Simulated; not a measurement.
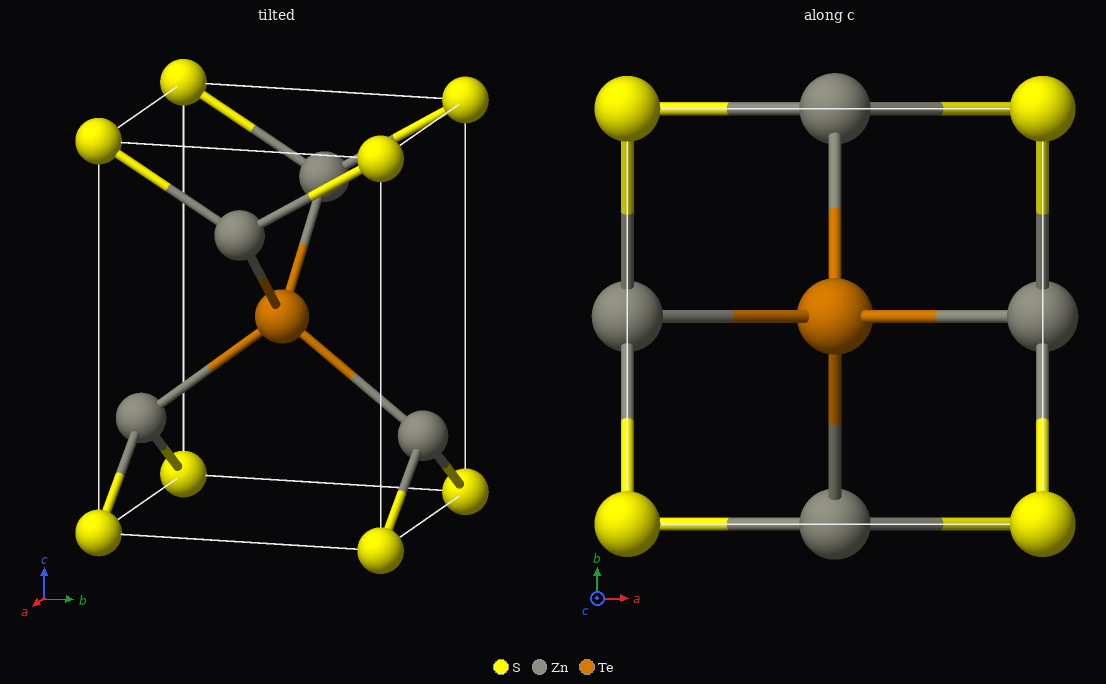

Ball-and-stick drawing of the structure, looking slightly off an axis and along the c axis. The wireframe shows the conventional unit cell.

Zn2TeS, space group P-4m2 (No. 115), a = 4.138 Å, b = 4.138 Å, c = 5.631 Å, α = 90.00°, β = 90.00°, γ = 90.00°. Starting structure: a structure type filled with these elements by a generator (whether the compound takes this form wasn't checked). The cell was then strained or its atoms displaced on purpose. An electronic-structure calculation with the program was run on it.

This one geometry was computed with an electronic-structure code (DFT, plane waves, PAW) at three levels of theory: PBE, r2SCAN and HSE06. It was relaxed with r2SCAN and then strained.

Which level gives the highest pressure at this volume, and what does that say about its equilibrium volume?

Highest: PBE (1.1 GPa), which points to the largest equilibrium volume. Lowest, with the smallest volume: r2SCAN (-0.7 GPa). Levels within 0.5 GPa of each other can't be told apart.

How does the band gap change with the level of theory?

PBE: a gap of 0.99 eV, direct; r2SCAN: a gap of 1.45 eV, direct; HSE06: a gap of 1.94 eV, direct.

Collect the results in a table.

| level | cutoff (eV) | k-mesh of the run's cell | gap (eV) | pressure (GPa) |
| --- | --- | --- | --- | --- |
| PBE | 420 | 6×6×4 | 0.99 | 1.1 |
| r2SCAN | 500 | 6×6×4 | 1.45 | -0.7 |
| HSE06 | 420 | 4×4×4 | 1.94 | 0.4 |

Gaps are taken on the k-mesh, the band path or extra points of each run.

Wall time of the runs with 4 atoms in the input: PBE single point, 2.4 s; r2SCAN single point, 6 s; HSE06 single point, 45 s. They ran on 4 threads of Arm Neoverse V2. Launch command: `dft run input.yaml --threads 4 --pin off --max-ram 3686MiB --backend cpu --events-out ev --progress --plain --runs-dir out`. This isn't a like-for-like benchmark. The hosts were shared, so the times are rough. The program was a development build.
